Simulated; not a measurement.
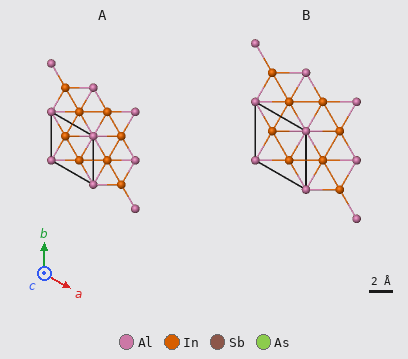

Two geometries of solid AlIn2Sb2As (a generated structure, set up in P6/mmm) (coarse preliminary run), drawn at one scale. One is the start of a relaxation, the other its converged end. A ball-and-stick model of the cell of the calculation, repeated 2 × 2 × 1 with one cell outlined, seen along the c axis.

Level of theory: DFT PBE, scalar-relativistic, plane waves, PAW. Settings: plane-wave cutoff 420 eV; k-point mesh 6 × 6 × 2; occupations gaussian; smearing width 0.1 eV; no spin polarisation; cell and atoms relaxed; force threshold 0.04 eV/Å; at most 70 steps.

Q: Which one is relaxed?

A: Structure B is the relaxed one. After 6 accepted moves (8 points after the start) the energy has fallen by 702 meV per atom. The largest force component goes from 0.91 to 0.0075 eV/Å. Pressure: 21.26 GPa at the start and 0.08 GPa at the end. At 2 points the geometry stayed and the basis and grid were re-selected for the new cell (energy shift of 22.6 meV per atom at most each time). The largest moves relative to the cell, 0.033 Å, are those of Sb atoms. As and In and Al stay in place. The drawn cell changes as follows: a = b 4.319 → 5.212 Å (+20.7 %), c 10.155 → 10.506 Å (+3.5 %); the volume changes by +50.6 %. Among the contacts that change: In–In 2.494 → 3.009 Å, Al–In 2.494 → 3.009 Å, Al–Sb 2.574 → 2.696 Å, As–Sb 2.504 → 2.557 Å. The space group stays P6/mmm (No. 191). Cost: 66 s on 1 thread of Arm Neoverse V2, on a shared host, peak memory 0.55 GiB.
